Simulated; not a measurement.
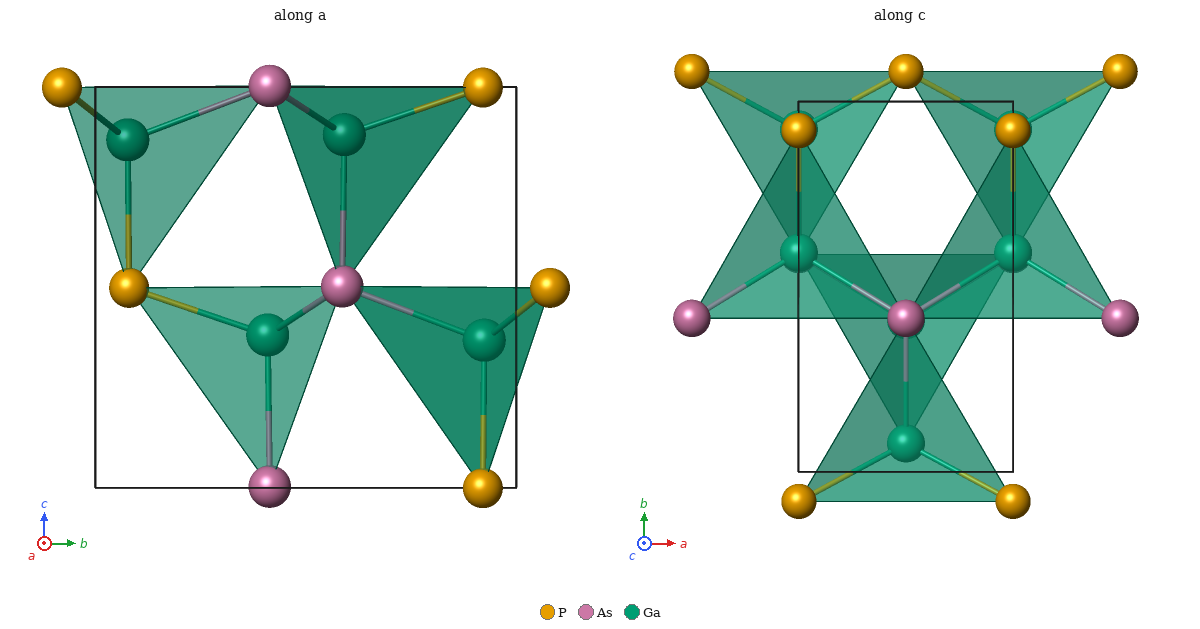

Polyhedral representation of a periodic structure, projected along the a axis and along the c axis. The edges of the conventional unit cell are marked. A few atoms beyond the faces are included.

Ga₂AsP, space group Pmn2_1 (No. 31), a = 3.92 Å, b = 6.78 Å, c = 6.46 Å, α = 90.00°, β = 90.00°, γ = 90.00°.

Calculation details: unnamed code, DFT, PBE0, plane waves, PAW; an energy cutoff of 420 eV, the zone sampled with 4×2×2 points, no spin polarisation.

Does it come out as a metal, or with a gap?

A semiconductor at this level, with a gap of 2.37 eV, direct.

Give the pressure and its sign.

The computed pressure is 0.3 GPa (compressed: it would expand). The stress isn't hydrostatic: its largest component is 0.9 GPa in size.

The structure was taken from a structure type filled with these elements by a generator (whether the compound takes this form wasn't checked). Earlier steps of the study, as a rule a relaxation of our own, may have changed the cell and positions, so they can lie some per cent off the listed ones. A calculation with the program used it as input.

Cost: the PBE0 single point behind this (8 atoms in its input) took 1.7 min of wall time on 4 threads of Arm Neoverse V2, with a peak memory of 2.2 GiB. Command: `dft run input.yaml --threads 4 --pin off --max-ram 6451MiB --backend cpu --events-out ev --progress --plain --runs-dir out`. The host was shared, so the time is rough. The program was a development build.
